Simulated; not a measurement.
# AlGaN2: what the fields show

```cif
data_structure
_symmetry_space_group_name_H-M 'P 1'
_symmetry_Int_Tables_number 1
_cell_length_a 3.1435
_cell_length_b 5.4454
_cell_length_c 5.0874
_cell_angle_alpha 90.000
_cell_angle_beta 90.000
_cell_angle_gamma 90.000
_cell_volume 87.09
loop_
_atom_site_label
_atom_site_type_symbol
_atom_site_fract_x
_atom_site_fract_y
_atom_site_fract_z
_atom_site_occupancy
Al1 Al 0.00000 0.08117 0.00229 1
Ga1 Ga 0.50000 0.58572 0.00140 1
Al2 Al 0.50000 0.91883 0.50229 1
Ga2 Ga 0.00000 0.41428 0.50140 1
N1 N 0.00000 0.07505 0.62802 1
N2 N 0.50000 0.59075 0.61829 1
N3 N 0.50000 0.92495 0.12802 1
N4 N 0.00000 0.40925 0.11829 1
```

Space group Pmn2₁; started from the ordered alloy on wurtzite lattice prototype, which need not be the ambient phase; computed pressure about 5 GPa in this cell.

These are results of an electronic-structure code, DFT, PBE, plane waves, PAW, not measurements.

Core electrons are frozen (PAW), and the valence fields are smoothed inside the atomic spheres.

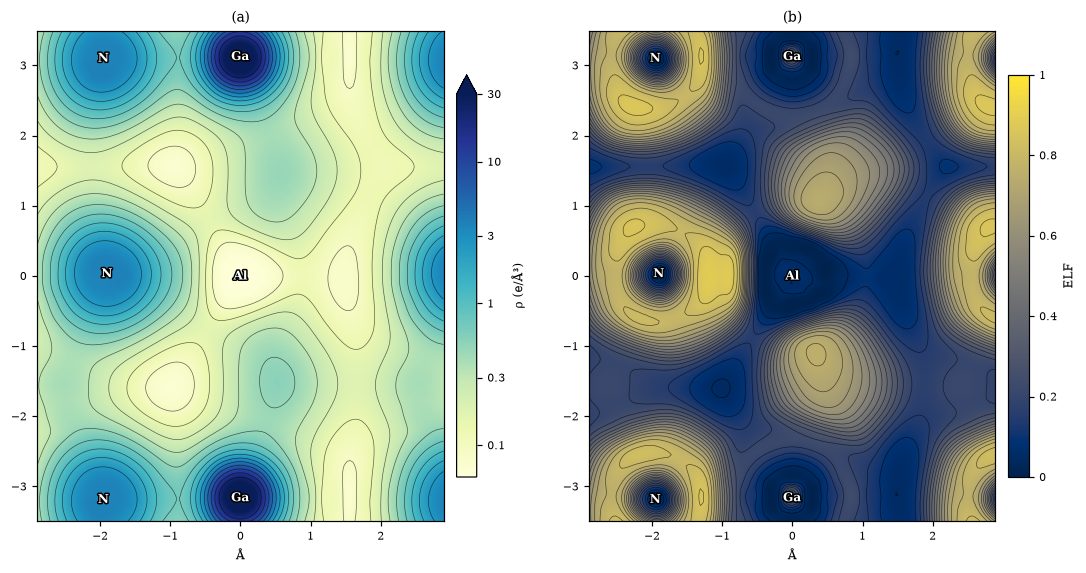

Figure 1. (a) valence electron density; (b) electron localisation function on the (11̄0) plane of the conventional cell.

**Read the bonding off the picture.**

- Atoms in the plane: Al, Ga and N.
- Atoms just off the plane (Al, 0.9 Å away, Ga, 0.9 Å away and N, 0.9 Å away) can leave unmarked features too.
- Al–N (1.90 Å): the density is about 0.67 e/Å³ at the midpoint; the ELF peaks at about 0.90 between the atoms; a shared but strongly polarised pair.
- Ga–N (1.95 Å): the density is about 0.76 e/Å³ at the midpoint; the ELF peaks at about 0.85 in the valence shell of N, 0.7 Å from its nucleus, and is about 0.45 at the midpoint.
- Between the atoms the lowest density in this plane is 0.07 e/Å³.

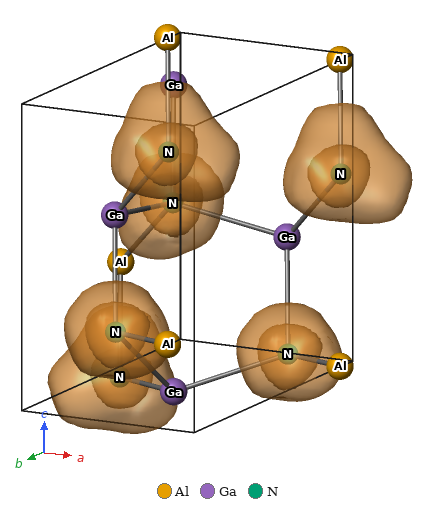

Figure 2. Isosurface of the electron localisation function at 0.75 (orange), seen at an oblique angle. Only the valence region is drawn (cores and ρ < 0.01 e/Å³ removed). Sticks mark near contacts.

**Describe the localisation domains.**

At this value the surface marks out four regions on N in which the atom's valence shell and bonds are merged, counted in one cell of 8 atoms. Any copies at cell faces, edges or corners count once. Profiles from the grid: Al–N (1.88 Å): the ELF peaks at about 0.90 between the atoms: a shared but strongly polarised pair. Ga–N (1.94 Å): the ELF peaks at about 0.85 in the valence shell of N, 0.7 Å from its nucleus, and is about 0.45 at the midpoint.

**Does the calculation make it a metal, or give it a gap?**

It is gapped, with a Kohn–Sham gap of 2.9 eV at the computed k-points, an upper bound to the gap of this method.

Timing: the PBE band structure behind this (8 atoms in its input) took 13 s of wall time on 2 threads of AMD EPYC 7R13 (Zen 3), with a peak memory of 0.74 GiB. Command: `dft run input.yaml --threads 2 --pin off --max-ram 20275MiB --backend cpu --events-out ev --progress --plain --runs-dir out`. The host was shared, and the program was a development build.
